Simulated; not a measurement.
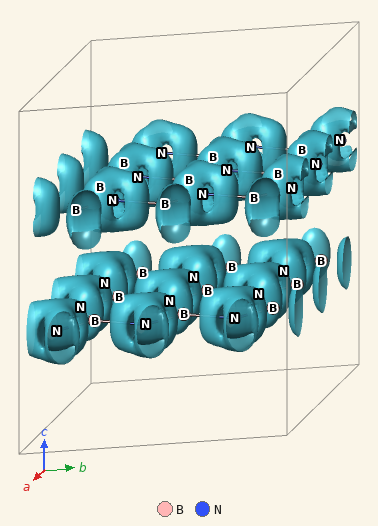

BN (slab). Isosurface of the ELF at 0.75 (cyan), seen slightly off an axis. Core shells and regions of very low density are left out. Sticks mark near contacts.

A point of a scan over the structure, not its minimum; PAW files of the earlier set (soft_1).

Computed with DFT PBE+D3(BJ), scalar-relativistic, plane waves, PAW.

Q: Where are the electrons localised?

A: The ELF exceeds this value in two regions on N in which the atom's valence shell and bonds are merged, counted in one cell of 4 atoms. Counts are for one cell; the picture repeats the cell along the surface.

Values along the shortest contacts:
B–N (1.45 Å): the ELF peaks at about 0.95 between the atoms: a polar covalent bond.

Q: Metal or insulator at this level of theory?

A: It is gapped, with a Kohn–Sham gap of 4.0 eV on the k-point mesh (the band edges may lie off the mesh, which would make the gap smaller).

Run time: the PBE+D3(BJ) single point behind this (4 atoms in its input) took 9.2 s (wall time) on one thread of Arm Neoverse V1, with a peak memory of 0.34 GiB. The host was shared, and the program was a development build.
